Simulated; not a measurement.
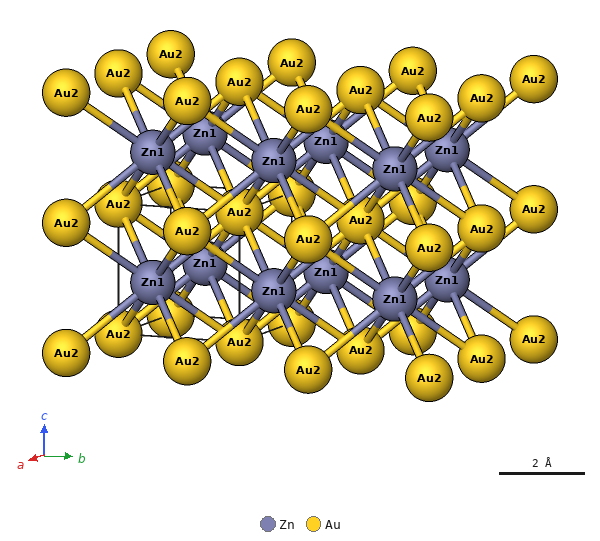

Figure 1. The input geometry of run 1 (ball-and-stick view of the cell of the calculation, repeated 2 × 3 × 2, seen slightly off an axis; atoms are numbered from 1 in the order of the input).

**Two runs on ZnAu**

System: ZnAu (Pm-3m, 2 atoms in the cell).
Method of run 1: DFT, PBEsol, all-electron LAPW, scalar-relativistic, no spin polarisation.

Text and figures count atoms from 1; the logs count them from 0 in places.

Input, run 1:
```yaml
crystal:
  lattice:
    - [3.1285185988, 0.0, 0.0]
    - [0.0, 3.1285185988, 0.0]
    - [0.0, 0.0, 3.1285185988]
  atoms:
    - { symbol: Zn, position: [0.5, 0.5, 0.5] }
    - { symbol: Au, position: [0.0, 0.0, 0.0] }
kpoints:
  mp_grid: { grid: [13, 13, 13] }
  band_path:
    path:
      - [0.0, 0.0, 0.0]
      - [0.0, 0.5, 0.0]
      - [0.5, 0.5, 0.0]
      - [0.0, 0.0, 0.0]
      - [0.5, 0.5, 0.5]
      - [0.0, 0.5, 0.0]
      - [0.5, 0.5, 0.5]
      - [0.5, 0.5, 0.0]
    npoints: 14
scf:
  occupations: { method: fermi_dirac, width: 0.05 }
hamiltonian:
  xc: pbesol
  pseudopotentials: { kind: all_electron, lapw: { basis_error: 0.0005 } }
output:
  forces: true
  stress: true
  eigenvalues: true
  populations: true
```

Launched with:
```bash
dft run input.yaml --threads 1 --pin off --max-ram 2048MiB --backend cpu --events-out ev --progress --plain --runs-dir out
```

Hardware: 1 thread of Intel Xeon @ 2.90GHz (Ice Lake), 64 GiB of memory available, shared host.

Output, shortened to warnings, some set-up lines, iterations and results (run 1):
```
Basis set: ecut = 291.37550254106515 eV, 341 PW (Γ), exchange–correlation at level 2
Symmetry: 48 space group operations
k-points: 84 of 2197
Initial density: superposition of atomic densities (chi_scale 0.1, normalization cell, long waves kept (reshape's long-wave potential 0.00 eV rms))
[...]
SCF iter   1: F=—  HF=-565918.564101 eV  |F-HF|=—  |Δ(HF+E_count)|=         —  Δρ=2.97e-2  dr2=1.96e-1  ethr=3.11e-4  ⟨swp⟩=2.9  Hψ=20005  notcnv=0
SCF iter   2: F=—  HF=-565918.124806 eV  |F-HF|=—  |Δ(HF+E_count)|=   4.39e-1  Δρ=9.55e-3  dr2=3.18e-2  ethr=3.11e-4  ⟨swp⟩=2.0  Hψ=9751  notcnv=0
SCF iter   3: F=—  HF=-565918.049984 eV  |F-HF|=—  |Δ(HF+E_count)|=   7.48e-2  Δρ=9.26e-3  dr2=2.21e-2  ethr=5.04e-5  ⟨swp⟩=2.0  Hψ=9350  notcnv=0
SCF iter   4: F=—  HF=-565918.044458 eV  |F-HF|=—  |Δ(HF+E_count)|=         —  Δρ=4.78e-3  dr2=6.68e-3  ethr=3.51e-5  ⟨swp⟩=2.0  Hψ=9241  notcnv=0
SCF iter   5: F=—  HF=-565918.041228 eV  |F-HF|=—  |Δ(HF+E_count)|=   3.23e-3  Δρ=3.36e-3  dr2=3.86e-3  ethr=1.06e-5  ⟨swp⟩=2.0  Hψ=9174  notcnv=0
SCF iter   6: F=—  HF=-565918.041319 eV  |F-HF|=—  |Δ(HF+E_count)|=   9.10e-5  Δρ=1.68e-3  dr2=9.79e-4  ethr=6.12e-6  ⟨swp⟩=2.0  Hψ=8911  notcnv=0
SCF iter   7: F=—  HF=-565918.041393 eV  |F-HF|=—  |Δ(HF+E_count)|=   7.43e-5  Δρ=3.33e-4  dr2=2.50e-5  ethr=3.96e-8  ⟨swp⟩=2.0  Hψ=15710  notcnv=0
SCF iter   8: F=—  HF=-565918.041394 eV  |F-HF|=—  |Δ(HF+E_count)|=   1.17e-6  Δρ=7.78e-5  dr2=1.34e-6  ethr=3.96e-8  ⟨swp⟩=2.0  Hψ=9198  notcnv=0
SCF iter   9: F=—  HF=-565918.041394 eV  |F-HF|=—  |Δ(HF+E_count)|=   1.15e-7  Δρ=1.70e-5  dr2=1.58e-7  ethr=2.13e-9  ⟨swp⟩=2.0  Hψ=9198  notcnv=0
SCF iter  10: F=-565918.041394 eV  HF=-565918.041394 eV  |F-HF|=1.30e-8  |Δ(HF+E_count)|=   1.29e-8  Δρ=7.02e-6  dr2=2.69e-8  ethr=2.51e-10  ⟨swp⟩=2.0  Hψ=9198  notcnv=0
SCF 1 converged in 10 iterations: F = -565918.041394 eV  dr2 = 2.69e-8
NSCF: frozen V_eff on 99 k-points
SCF converged after 10 iterations
Free energy (F): -565918.041394 eV
Harris-Foulkes:  -565918.041394 eV  (|F-HF|=1.30e-8)
Internal energy: -565918.035190 eV  (E = F + TS)
E sigma→0 (E₀):  -565918.038292 eV
Entropy (-TS):   -0.006204 eV (-3.102 meV/atom)
Fermi energy:    21.271046 eV
--- Per-component energies (eV) ---
  E_band       = -4438.793818
  E_kinetic    = 639031.898353
  E_xc         = -11683.443337
  E_electrostatic = -1193266.490206  (all electrons and nuclei)
  E_smearing   = -0.006204  (= −TS)
  E_closure    = 0.000000  (closes the sum)
  E_atoms      = -565912.087301  (free atoms, spherical and without spin; not in F)
  Σ components = -565918.041394   (vs F -565918.041394, Δ=0.00e0)
  Basis errors (estimates in eV, not in F): energy 1.4e-4 per atom: plane waves 1.2e-4 (6.1e-5 summed), levels above the bands 1.0e-111, relativity 3.8e-9, radial functions 1.8e-5, core shells 4.9e-8; eigenvalues (radial functions only) 2.2e-6; not estimated: angular momenta, meshes, grids; target …
--- Forces (eV/Å), atoms counted from 1 ---
  atom   1  Zn     0.00000000    -0.00000000    -0.00000000
  atom   2  Au    -0.00000000     0.00000000     0.00000000
  max |Σ_I F_I| component: 1.29e-29 eV/Å
--- Stress (GPa, compression-positive) ---
        0.008923       0.000000       0.000000
        0.000000       0.008923       0.000000
        0.000000       0.000000       0.008923
  P = ⅓ Tr σ = 0.0089 GPa (0.089 kbar)
--- Löwdin populations: 2 sites ---
  site symbol       q [e]
     0     Zn     29.1761
     1     Au     79.1490
  spilling = 0.006192 (of n_electrons = 109.000000)
```

The input of run 2 differs as follows (lines with − go, lines with + come):
```diff
+  hubbard: { sites: [{ species: Au, l: d, u_eff: 2.0 }], double_counting: fll }
```

How does run 2 compare with run 1?

The total energies belong to different models, so their difference says nothing on which is more stable or more accurate. The pressure goes from 0.01 to 0.49 GPa. The number of SCF iterations is the same.

Output, shortened to warnings, some set-up lines, iterations and results (run 2):
```
Basis set: ecut = 291.37550254106515 eV, 341 PW (Γ), exchange–correlation at level 2
Symmetry: 48 space group operations
k-points: 84 of 2197
Initial density: superposition of atomic densities (chi_scale 0.1, normalization cell, long waves kept (reshape's long-wave potential 0.00 eV rms))
[...]
SCF iter   1: F=—  HF=-565918.249425 eV  |F-HF|=—  |Δ(HF+E_count)|=         —  Δρ=2.64e-2  dr2=1.37e-1  ethr=2.16e-4  ⟨swp⟩=3.0  Hψ=20203  notcnv=0
SCF iter   2: F=—  HF=-565917.896771 eV  |F-HF|=—  |Δ(HF+E_count)|=   3.53e-1  Δρ=9.50e-3  dr2=2.93e-2  ethr=2.16e-4  ⟨swp⟩=2.0  Hψ=9748  notcnv=0
SCF iter   3: F=—  HF=-565917.840989 eV  |F-HF|=—  |Δ(HF+E_count)|=   5.58e-2  Δρ=9.15e-3  dr2=2.34e-2  ethr=4.66e-5  ⟨swp⟩=2.0  Hψ=9202  notcnv=0
SCF iter   4: F=—  HF=-565917.834123 eV  |F-HF|=—  |Δ(HF+E_count)|=         —  Δρ=5.19e-3  dr2=7.74e-3  ethr=3.71e-5  ⟨swp⟩=2.0  Hψ=9198  notcnv=0
SCF iter   5: F=—  HF=-565917.830601 eV  |F-HF|=—  |Δ(HF+E_count)|=   3.52e-3  Δρ=3.42e-3  dr2=4.23e-3  ethr=1.23e-5  ⟨swp⟩=2.0  Hψ=9131  notcnv=0
SCF iter   6: F=—  HF=-565917.830766 eV  |F-HF|=—  |Δ(HF+E_count)|=   1.65e-4  Δρ=1.53e-3  dr2=8.63e-4  ethr=6.72e-6  ⟨swp⟩=2.0  Hψ=8972  notcnv=0
SCF iter   7: F=—  HF=-565917.830766 eV  |F-HF|=—  |Δ(HF+E_count)|=   4.22e-7  Δρ=3.25e-4  dr2=2.65e-5  ethr=4.21e-8  ⟨swp⟩=2.0  Hψ=15710  notcnv=0
SCF iter   8: F=—  HF=-565917.830767 eV  |F-HF|=—  |Δ(HF+E_count)|=   9.00e-7  Δρ=8.83e-5  dr2=2.81e-6  ethr=4.21e-8  ⟨swp⟩=2.0  Hψ=9198  notcnv=0
SCF iter   9: F=—  HF=-565917.830767 eV  |F-HF|=—  |Δ(HF+E_count)|=   1.37e-8  Δρ=2.75e-5  dr2=4.18e-7  ethr=4.46e-9  ⟨swp⟩=2.0  Hψ=9198  notcnv=0
SCF iter  10: F=-565917.830767 eV  HF=-565917.830767 eV  |F-HF|=1.16e-8  |Δ(HF+E_count)|=   5.70e-8  Δρ=8.16e-6  dr2=2.21e-8  ethr=6.64e-10  ⟨swp⟩=2.0  Hψ=9198  notcnv=0
SCF 1 converged in 10 iterations: F = -565917.830767 eV  dr2 = 2.21e-8
NSCF: frozen V_eff on 99 k-points
SCF converged after 10 iterations
Free energy (F): -565917.830767 eV
Harris-Foulkes:  -565917.830767 eV  (|F-HF|=1.16e-8)
Internal energy: -565917.824698 eV  (E = F + TS)
E sigma→0 (E₀):  -565917.827732 eV
Entropy (-TS):   -0.006069 eV (-3.035 meV/atom)
Fermi energy:    21.191824 eV
--- Per-component energies (eV) ---
  E_band       = -4440.920865
  E_kinetic    = 639032.930698
  E_xc         = -11683.778444
  E_hubbard    = 0.196457  (on-site DFT+U / exact-exchange correction)
  E_vhub       = -9.406106  (the Hubbard potential's part of the band-sum identity)
  E_electrostatic = -1193267.173409  (all electrons and nuclei)
  E_smearing   = -0.006069  (= −TS)
  E_closure    = 0.000000  (closes the sum)
  E_atoms      = -565912.087301  (free atoms, spherical and without spin; not in F)
  Σ components = -565917.830767   (vs F -565917.830767, Δ=0.00e0)
  Basis errors (estimates in eV, not in F): energy 1.4e-4 per atom: plane waves 1.2e-4 (6.1e-5 summed), levels above the bands 1.9e-112, relativity 4.0e-9, radial functions 2.2e-5, core shells 4.9e-8; eigenvalues (radial functions only) 2.3e-6; not estimated: angular momenta, meshes, grids; target …
--- Forces (eV/Å), atoms counted from 1 ---
  atom   1  Zn    -0.00000000     0.00000000     0.00000000
  atom   2  Au    -0.00000000     0.00000000     0.00000000
  max |Σ_I F_I| component: 5.55e-30 eV/Å
--- Stress (GPa, compression-positive) ---
        0.493588       0.000000       0.000000
        0.000000       0.493588       0.000000
        0.000000       0.000000       0.493588
  P = ⅓ Tr σ = 0.4936 GPa (4.936 kbar)
Occupation matrices written to [file]
--- Löwdin populations: 2 sites ---
  site symbol       q [e]
     0     Zn     29.1741
     1     Au     79.1666
  spilling = 0.006049 (of n_electrons = 109.000000)
```

The two runs side by side:

```tsv
quantity	run 1	run 2
outcome	converged	converged
free energy per atom (eV)	−282959.0207	−282958.9154
energy per atom, smearing taken to zero (eV)	−282959.0191	−282958.9139
pressure (GPa)	0.01	0.49
largest force (eV/Å)	0.000	0.000
SCF iterations	10	10
irreducible k-points	84	84
plane waves at Γ	341	341
wall time (shared host)	43 s	55 s
```

For both runs: Spin–orbit coupling is left out, which matters for Au.
